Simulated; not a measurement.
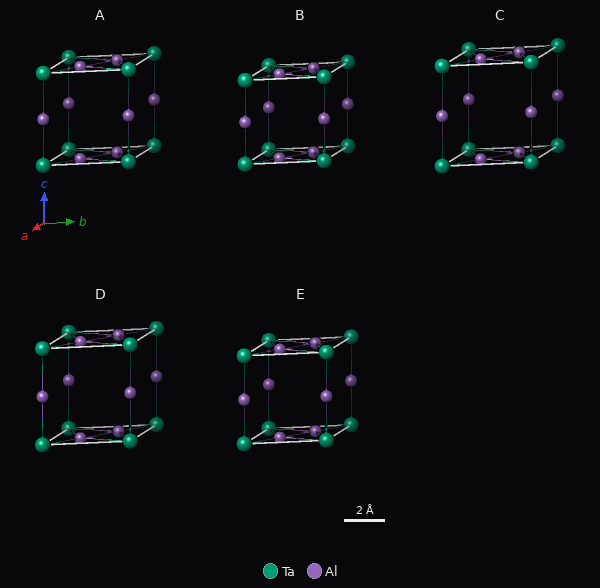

5 geometries from one relaxation of a crystal of TaAl₃ (a generated structure, set up in P6/mmm) (coarse preliminary run), in shuffled order. Style: ball-and-stick. Shown: the cell of the calculation, slightly off an axis.

Method: DFT PBE, scalar-relativistic, plane waves, PAW. Settings: plane-wave cutoff 420 eV; k-point mesh 6 × 6 × 4; occupations gaussian; smearing width 0.1 eV; no spin polarisation; cell and atoms relaxed; force threshold 0.04 eV/Å; at most 70 steps.

### Order the frames from highest to lowest energy.

B, E, A, D, C. They are steps 0, 1, 2, 3, 8, at +4.043 eV per cell of the calculation, +1.807 eV per cell of the calculation, +0.612 eV per cell of the calculation, +0.139 eV per cell of the calculation relative to the last. Over 6 accepted moves (8 points after the start) the energy falls by 4.043 eV per cell of the calculation. All forces vanish by symmetry, so only the cell relaxes. The pressure goes from 52.77 to 0.01 GPa. The SCF was repeated twice at an unchanged geometry on a basis and grid sized afresh for the cell, which shifted the energy by 59.3 meV per cell of the calculation at most. The atoms keep their places relative to the cell (all moves are under 0.005 Å). The drawn cell changes as follows: a = b 4.157 → 4.685 Å (+12.7 %), c 4.387 → 5.225 Å (+19.1 %); the volume changes by +51.3 %. Some distances before and after: Al–Ta 2.194 → 2.613 Å, Al–Al 2.400 → 2.705 Å, Al–Ta 2.400 → 2.705 Å. The space group stays P6/mmm (No. 191). The run took 8.4 s on 1 thread of Intel(R) Xeon(R) 6975P-C (Granite Rapids), on a shared host, peak memory 0.49 GiB.
